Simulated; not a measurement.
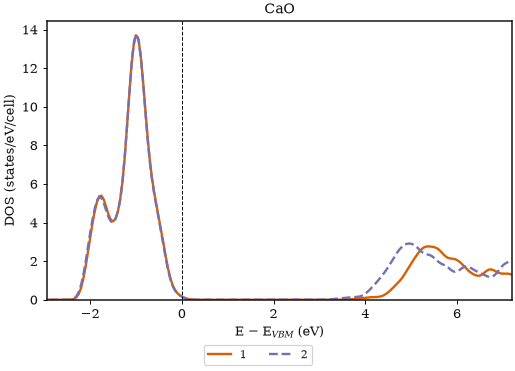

Total densities of states of CaO, space group P2_1/m, 4 atoms in the cell, h-MgO (five-fold) type, shear (xy) strain +3.7%, by two methods on the same cell. The curves are built from the levels of the k mesh with Gaussians 0.3 eV wide, which also blur the band edges. Each is counted from its own valence-band top.

Question: Which curve is which? The methods: r2SCAN, PBE.

Answer: 1 is r2SCAN; 2 is PBE. r2SCAN gives a gap of 3.63 eV and PBE gives a gap of 3.20 eV.

Settings. r2SCAN: DFT, r2SCAN, plane waves, PAW, no spin polarisation, 12×12×6 k mesh, 500 eV cutoff. PBE: DFT, PBE, plane waves, PAW, no spin polarisation, 12×12×6 k mesh, 420 eV cutoff, Fermi-Dirac smearing of 0.02 eV.

Wall time of the runs with 4 atoms in the input: PBE single point, 11 s; r2SCAN single point, 27 s. They ran on 4 threads (processor not recorded). This isn't a like-for-like benchmark. The program was a development build.
